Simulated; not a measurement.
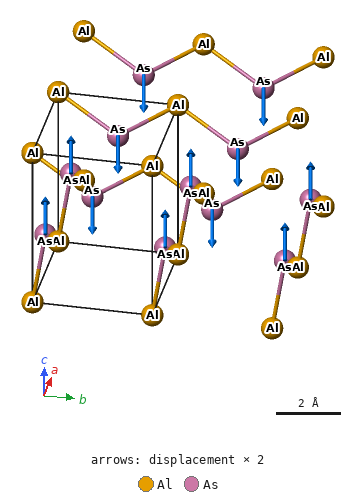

A relaxation of crystalline AlAs$_{2}$ (a generated structure, set up in P-4m2) (coarse preliminary run). The starting structure is drawn; blue arrows show the displacements (the part carried along by the change of the cell is left out), 2 times their true length.

The picture is a ball-and-stick view of the cell of the calculation, repeated 2 × 2 × 1 with one cell outlined, seen from a free direction.

Method: DFT PBE, scalar-relativistic, plane waves, PAW. Set-up: plane-wave cutoff 420 eV; k-point mesh 4 × 4 × 4; occupations gaussian; smearing width 0.1 eV; no spin polarisation; cell and atoms relaxed; force threshold 0.04 eV/Å; at most 70 steps.

What did the optimiser do to the structure, and how much energy did it gain?

The largest moves relative to the cell, 0.70 Å, are those of As atoms. Al stays in place. The volume changes by −23.7 %, with a = b 3.881 → 3.915 Å (+0.9 %), c 5.488 → 4.115 Å (−25.0 %). Among the contacts that change: Al–As 4.551 → 3.086 Å, As–As 3.881 → 2.845 Å, Al–As 2.376 → 2.613 Å. Among the angles between lasting bonds that change: As–Al–As 109.5° → 97.0°, Al–As–Al 109.5° → 97.0°, As–Al–As 109.5° → 116.0°. The space group stays P-4m2 (No. 115). Over 9 accepted moves (11 points after the start) the energy falls by 380 meV per atom. Largest force component: 0.79 eV/Å at the start, 0.0093 eV/Å at the end. The pressure goes from 1.38 to −0.02 GPa. The line search rejected the trial step at point 7 of the run, counted from 0. At 1 point the geometry stayed and the basis and grid were re-selected for the new cell (energy shift of 0.3 meV per atom at most each time). Cost: 43 s on 1 thread of Arm Neoverse V1 (shared host), peak memory 0.35 GiB.

Limits of the set-up: the k-point mesh may be coarse for a cell with partly filled bands.
